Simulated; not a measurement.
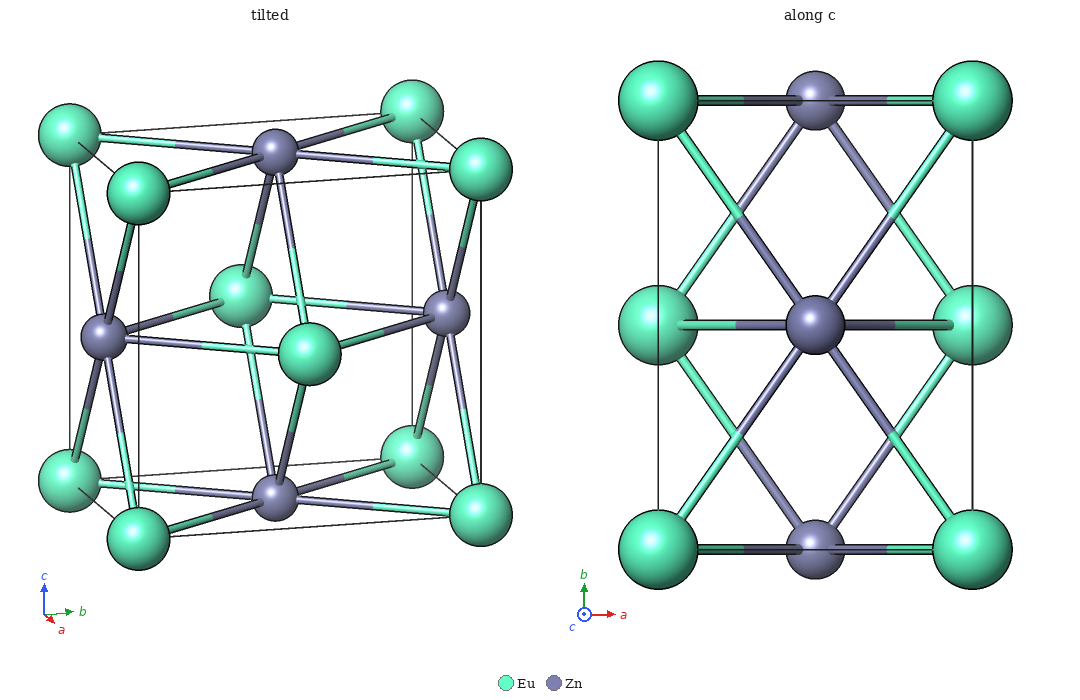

Drawn in the ball-and-stick manner and seen slightly off an axis and along the c axis. One unit cell is framed, with atoms on its boundary repeated.

EuZn, a = 3.711 Å, b = 5.303 Å, c = 5.303 Å, α = 90.00°, β = 90.00°, γ = 90.00°. Strictly the space group is P4/mmm (No. 123, within 0.01 Å). It is a distorted form of a primitive cubic structure, space group Pm-3m (No. 221) within 0.25 Å: caesium chloride (CsCl, B2) type. The structure comes from a structure type known for this compound. Earlier steps of the study may have refined or changed the cell and positions. It was run through an electronic-structure code as a DFT input.

This one geometry was computed with an electronic-structure code (DFT, plane waves, PAW) at four levels of theory: LDA, PBE, r2SCAN and PBEsol.

Which level gives the highest pressure at this volume, and what does that say about its equilibrium volume?

Highest: PBE (0.0 GPa), which points to the largest equilibrium volume. Lowest, with the smallest volume: LDA (-4.6 GPa). Levels within 0.5 GPa of each other can't be told apart.

How does the band gap change with the level of theory?

All levels give a metal.

Collect the results in a table.

| level | cutoff (eV) | k-mesh of the run's cell | gap (eV) | pressure (GPa) | absolute moment (μB/atom) |
| --- | --- | --- | --- | --- | --- |
| LDA | 420 | 10×10×5 | metal | -4.6 | 3.54 |
| PBE | 420 | 10×10×5 | metal | 0.0 | 3.59 |
| r2SCAN | 500 | 10×10×5 | metal | -0.5 | 3.69 |
| PBEsol | 420 | 10×10×5 | metal | -2.6 | 3.57 |

Gaps are taken on the k-mesh, the band path or extra points of each run.

Timing: 4 timed runs behind this (inputs of 4 atoms) needed 48 s to 3.7 min of wall time each, on 2 threads (processor not recorded). Of these: PBEsol single point, 48 s; LDA single point, 57 s; r2SCAN single point, 2 min. Each time covers all that its run computed. The program was a development build.
